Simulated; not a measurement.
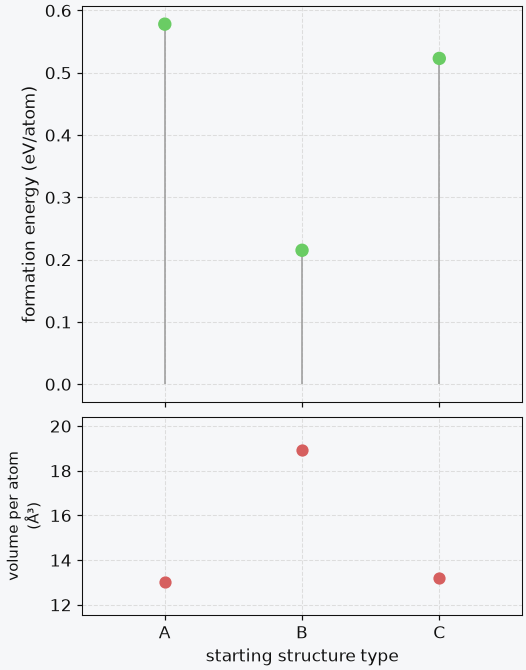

The picture above shows the formation energy of each starting structure type, with the volume per atom below, for CoP₃. The labels are replaced by letters. In alphabetical order the cases are: A15 type; Cu3Au (L1_2); Na3As type.

Calculation: a formula put on the sites of a structure type, uncorrected energy per atom over the elements' standard states (H N O F Cl as gases), plane-wave PAW DFT, cell and atoms relaxed at 0 K and 0 GPa, spin start parallel or as listed, metals to 4 meV/atom. Level: PBE, no spin polarisation.

wave cutoff 420 eV.

The names give the starting types; a cell can relax into another structure.

Which letter stands for which starting structure type?

A: Cu3Au (L1_2) (0.578 eV/atom); B: Na3As type (0.215 eV/atom); C: A15 type (0.523 eV/atom).

Keep in mind: no spin polarisation, a magnetic state may lie lower; weakly bound, no dispersion correction.

Run times: 3 timed runs behind this (PBE cell relaxation; inputs of 4 to 8 atoms) took 22 s to 1.7 min of wall time each, on one thread of Intel Xeon Platinum 8259CL (Skylake/Cascade Lake). The hosts were shared, and the program was a development build.
